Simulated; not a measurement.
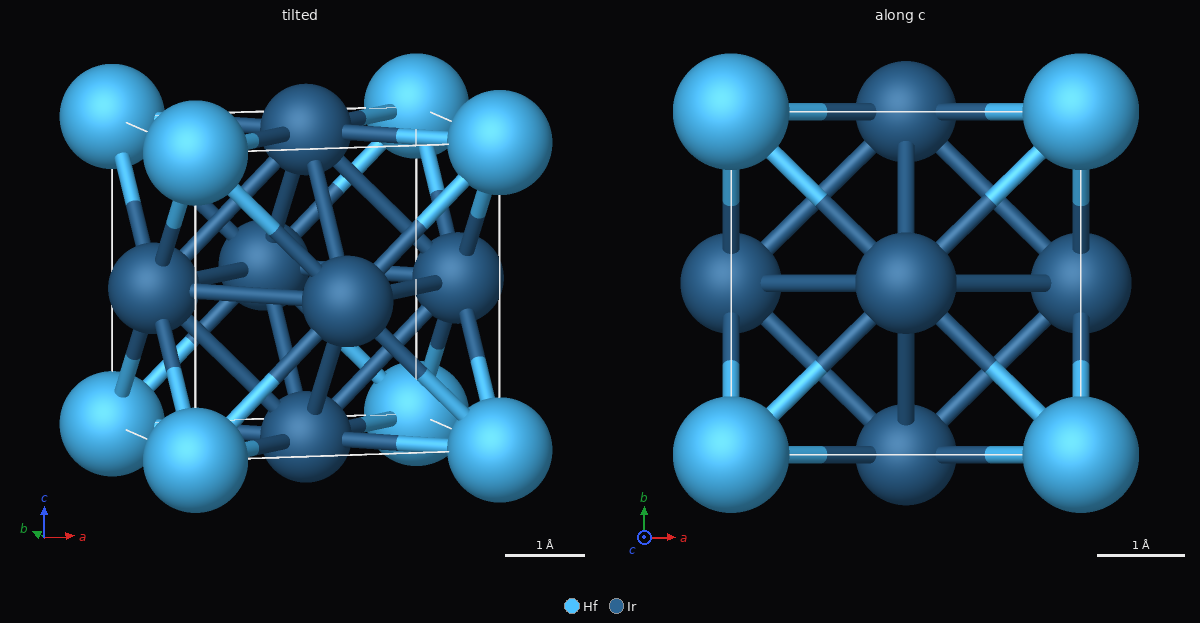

View slightly off an axis and along the c axis, drawn as a ball-and-stick model. Lines trace the edges of the simulation cell.

Input for the calculation:
```yaml
crystal:
  lattice:
    - [4.0475794773, 0.0, 0.0]
    - [0.0, 3.9682151738, 0.0]
    - [0.0, 0.0, 3.9682151738]
  atoms:
    - { symbol: Hf, position: [0.0, 0.0, 0.0] }
    - { symbol: Ir, position: [0.0, 0.5, 0.5] }
    - { symbol: Ir, position: [0.5, 0.5, 0.0] }
    - { symbol: Ir, position: [0.5, 0.0, 0.5] }
basis:
  ecutwfc: 420
  ecutrho_ratio: 4
kpoints:
  mp_grid: { grid: [8, 8, 8] }
hamiltonian:
  xc: pbe
scf:
  occupations: { method: gaussian, width: 0.05 }
output:
  forces: true
  stress: true
  eigenvalues: true
```
Run as:
```sh
dft run input.yaml --threads 2 --pin off --max-ram 2662MiB --backend cpu --events-out ev --progress --plain --runs-dir out
```

The numbers come from an electronic-structure code, DFT PBE, scalar-relativistic, plane waves, PAW, using a 420 eV plane-wave basis, an 8×8×8 sampling of the Brillouin zone, Gaussian smearing of 0.05 eV, no spin polarisation.

**Does it come out as a metal, or with a gap?**

A metal: bands cross the Fermi level.

**Give the pressure and its sign.**

The computed pressure is -5.2 GPa (stretched: it would shrink). The stress isn't hydrostatic: its largest component is 7.4 GPa in size.

The cell started as a structure type known for this compound. The cell was then strained or its atoms displaced on purpose. An electronic-structure calculation with the program was run on it.

At this level of theory the run's own cell isn't at rest (stretched, at -5 GPa), so its distances can differ from those at equilibrium, the more so the softer the solid.

Time and hardware: the PBE single point behind this (4 atoms in its input) took 5.8 s of wall time on 2 threads of Arm Neoverse V2, with a peak memory of 0.45 GiB. The host was shared, so the time is rough. The program was a development build.
